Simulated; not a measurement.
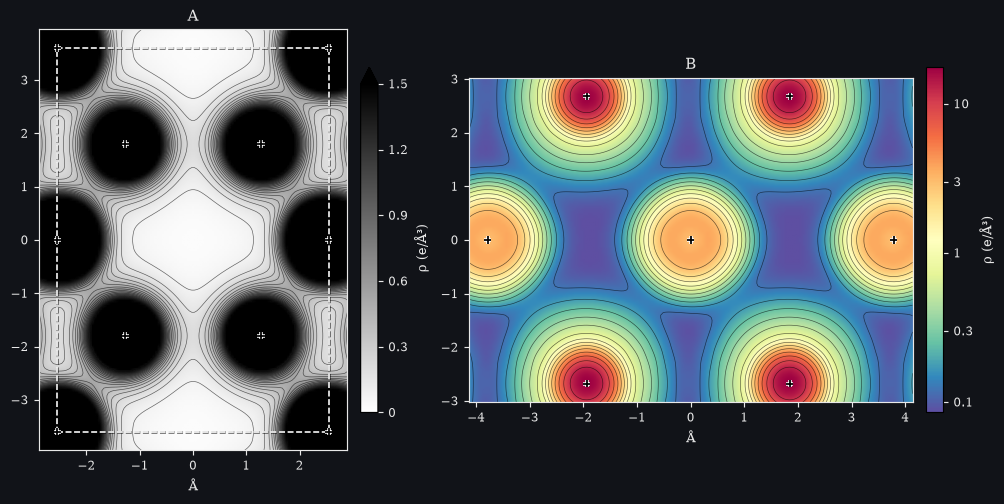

The valence charge density (pseudo) of 2 systems, each on a plane through atoms (crosses mark nuclei in the plane).

Method: DFT r2SCAN, scalar-relativistic, plane waves, PAW.

System 1: ZrO$_{2}$, the (110) plane of the conventional cell. Space group Fm-3m; started from the fluorite prototype.

System 2: YTe, the (11̄0) plane of the conventional cell. Space group P4mm; started from the CsCl prototype, which need not be the ambient phase; changed on purpose from its base cell (atom 1 (Y) moved 0.05 A along z); computed without spin polarisation.

```cif
data_structure
_symmetry_space_group_name_H-M 'P 1'
_symmetry_Int_Tables_number 1
_cell_length_a 3.7860
_cell_length_b 3.7860
_cell_length_c 3.7860
_cell_angle_alpha 90.000
_cell_angle_beta 90.000
_cell_angle_gamma 90.000
_cell_volume 54.27
loop_
_atom_site_label
_atom_site_type_symbol
_atom_site_fract_x
_atom_site_fract_y
_atom_site_fract_z
_atom_site_occupancy
Y1 Y 0.00000 0.00000 0.01321 1
Te1 Te 0.50000 0.50000 0.50000 1
```

Question: Which map belongs to which system?

Answer: Panel A is system 1, ZrO$_{2}$: the plane holds Zr and O. Zr–O (2.20 Å): ρ at the midpoint is about 0.52 e/Å³. Panel B is system 2, YTe: the plane holds Y and Te. Y–Te (3.25 Å): the density is about 0.18 e/Å³ at the midpoint, with its minimum of 0.15 e/Å³ about 1.4 Å from Y.

Timing: of two timed runs behind this (r2SCAN single point; inputs of 2 to 3 atoms), the shorter needed 5 s of wall time and the longer 19 s, on 2 to 4 threads of Arm Neoverse V2. Launch command of the longer: `dft run input.yaml --threads 2 --pin off --max-ram 2662MiB --backend cpu --events-out ev --progress --plain --runs-dir out`. The hosts were shared, so the times are rough. The program was a development build.
